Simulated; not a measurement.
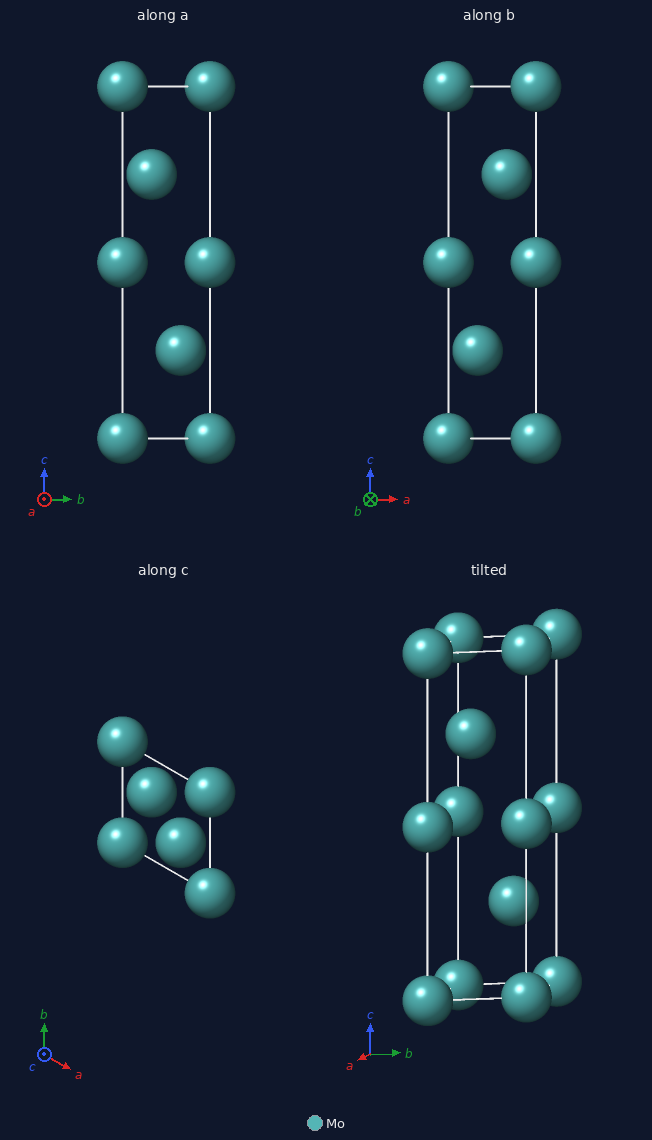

We look at a spheres-only model of the crystal along the a axis, along the b axis, along the c axis and slightly off an axis. The wireframe shows the conventional unit cell.

Lattice parameters: a = 2.743 Å, b = 2.743 Å, c = 9.562 Å, α = 90.00°, β = 90.00°, γ = 120.00°. Put a along x and b in the xy plane.

**Record the structure as a POSCAR file.**

```
Mo
1.0
     2.743    0.000    0.000
    -1.372    2.376    0.000
     0.000    0.000    9.562
Mo
4
Direct
  0.0000 0.0000 0.0000
  0.3333 0.6667 0.2500
  0.0000 0.0000 0.5000
  0.6667 0.3333 0.7500
```

It goes back to a structure type filled with this element by a generator (whether the element takes this form wasn't checked). The final geometry of a relaxation with DFT PBEsol, scalar-relativistic, plane waves, PAW is shown.

Time and hardware: a run of the PBEsol cell relaxation behind this (4 atoms in its input) took 52 s of wall time on one thread of AMD EPYC 7R13 (Zen 3). The host was shared with other jobs. The program was a development build.
